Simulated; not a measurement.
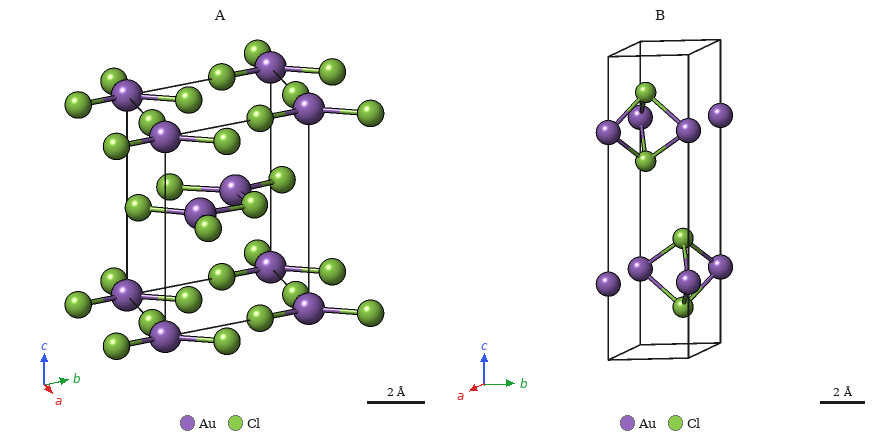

Two structures of AuCl2, each relaxed to rest (conventional cells in solid outline, small ones repeated, not to one scale). Method: DFT PBE, scalar-relativistic, plane waves, PAW, without spin polarisation.

**State the structure in each panel.**

A: 9 atoms a cell on a primitive hexagonal lattice, P-62m. B: 2H-NbSe₂ type, P6_3/mmc.

**A or B: which is lower in energy?**

A is lower, by 118 meV/atom at this level of theory (energies at zero smearing). Volumes: A 31.9, B 27.6 Å³/atom.

One or both may be structure types tried for this composition rather than known phases.

Time and hardware: of two timed runs behind this (PBE cell relaxation), the shorter needed 5.3 min of wall time and the longer 17 min, on one thread of Arm Neoverse V2 or Intel Xeon Platinum 8259CL (Skylake/Cascade Lake). Shared hosts; development build.
